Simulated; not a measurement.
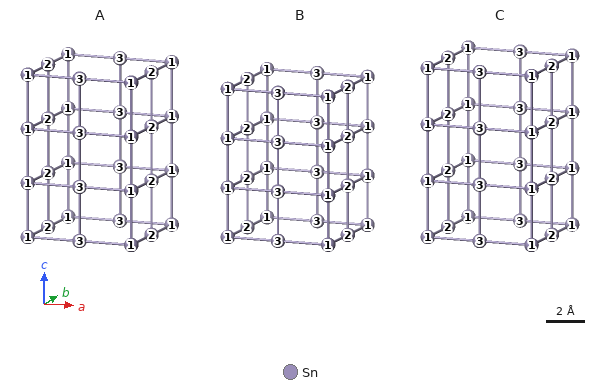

3 geometries from one relaxation of crystalline Sn (a generated structure, set up in P4/mmm) (coarse preliminary run), in shuffled order. A ball-and-stick model of the cell of the calculation, repeated 1 × 1 × 3 with one cell outlined, seen slightly off an axis.

Level of theory: DFT PBE, scalar-relativistic, plane waves, PAW. Set-up: plane-wave cutoff 420 eV; k-point mesh 4 × 4 × 6; occupations gaussian; smearing width 0.1 eV; no spin polarisation; cell and atoms relaxed; force threshold 0.04 eV/Å; at most 70 steps.

**Put them in the order of the run, from the start to the converged end.**

B, A, C. They are steps 0, 2, 5, at +350 meV per atom, +28.3 meV per atom relative to the last. The energy falls by 350 meV per atom in 4 accepted moves (5 points after the start). All forces vanish by symmetry, so only the cell relaxes. Pressure: 14.06 GPa at the start and 0.25 GPa at the end. At 1 point the geometry stayed and the basis and grid were re-selected for the new cell (energy shift of 1.8 meV per atom at most each time). No atom moves by more than 0.005 Å relative to the cell. The drawn cell changes as follows: a = b 5.721 → 5.912 Å (+3.3 %), c 2.673 → 3.050 Å (+14.1 %); the volume changes by +21.9 %. Near-neighbour distances that change, for instance: Sn1–Sn1 2.673 → 3.050 Å, Sn1–Sn2 2.861 → 2.956 Å. The space group stays P4/mmm (No. 123).

Limits of the set-up: the k-point mesh may be coarse for a cell with partly filled bands.

Cost: the PBE cell relaxation behind this (3 atoms in its input) took 58 s of wall time on one thread of Intel Xeon at 2.5 GHz (Skylake/Cascade Lake), with a peak memory of 0.39 GiB. Command: `dft run input.yaml --threads 1 --pin off --max-ram 2560MiB --backend cpu --events-out ev --progress --plain --runs-dir out`. The host was shared, so the time is rough. The program was a development build.
